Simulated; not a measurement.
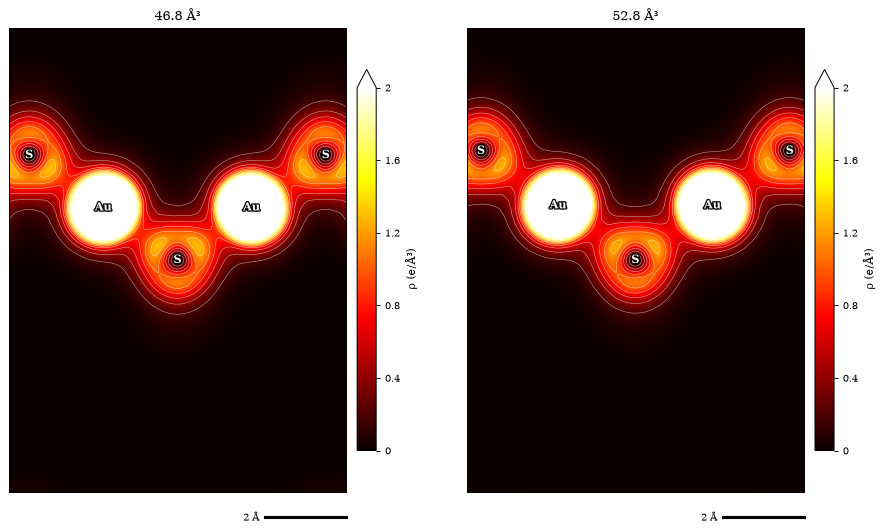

Au2S. The valence electron density of cells scaled evenly to different volumes (given per atom above each panel), on the (101̄) plane of each (indices in the axes of the cell below), at one length scale and on one colour scale.

A generated structure, not necessarily the stable one.

The calculation used DFT PBE, scalar-relativistic, plane waves, PAW.

Core electrons are frozen (PAW), and the valence fields are smoothed inside the atomic spheres.

The largest cell:

```
CELL_PARAMETERS angstrom
0.00000 5.41135 5.41135
5.41135 0.00000 5.41135
5.41135 5.41135 0.00000
ATOMIC_POSITIONS crystal
S 0.50000 0.50000 0.50000
S 0.75000 0.75000 0.75000
Au 0.62500 0.62500 0.62500
Au 0.62500 0.62500 0.12500
Au 0.62500 0.12500 0.62500
Au 0.12500 0.62500 0.62500
```

| volume (Å³/atom) | Au–S contact in the plane (Å) | ρ at its midpoint (e/Å³) | pressure (GPa) | gap on the mesh (eV) | 
| --- | --- | --- | --- | --- |
| 46.84 | 2.251 | 0.829 | 2.4 | 3.23 | 
| 49.83 | 2.298 | ? | ? | ? | 
| 52.82 | 2.343 | 0.704 | −1.6 | 2.59 | 

What values belong in the row with question marks?

Over the known rows ln ρ falls by 1.78 per Å of Au–S distance (the line through the two), which gives 0.763 e/Å³ at 2.298 Å; the calculation gives 0.750 e/Å³. For the pressure, a straight line in volume between the neighbouring rows gives 0.4 GPa; the calculation gives 0.0, lower because pressure rises ever faster on compression. For the gap on the mesh, a straight line in volume between the neighbouring rows gives 2.91 eV; the calculation gives 2.89.

Time and hardware: 3 timed runs behind this (PBE single point; inputs of 6 atoms) took 9.3 s to 2.1 min of wall time each, on one thread of Intel Xeon at 2.7 GHz. Launch command: `dft run input.yaml --threads 1 --pin off --max-ram 2560MiB --backend cpu --events-out ev --progress --plain --runs-dir out`. The hosts were shared with other jobs. The program was a development build.
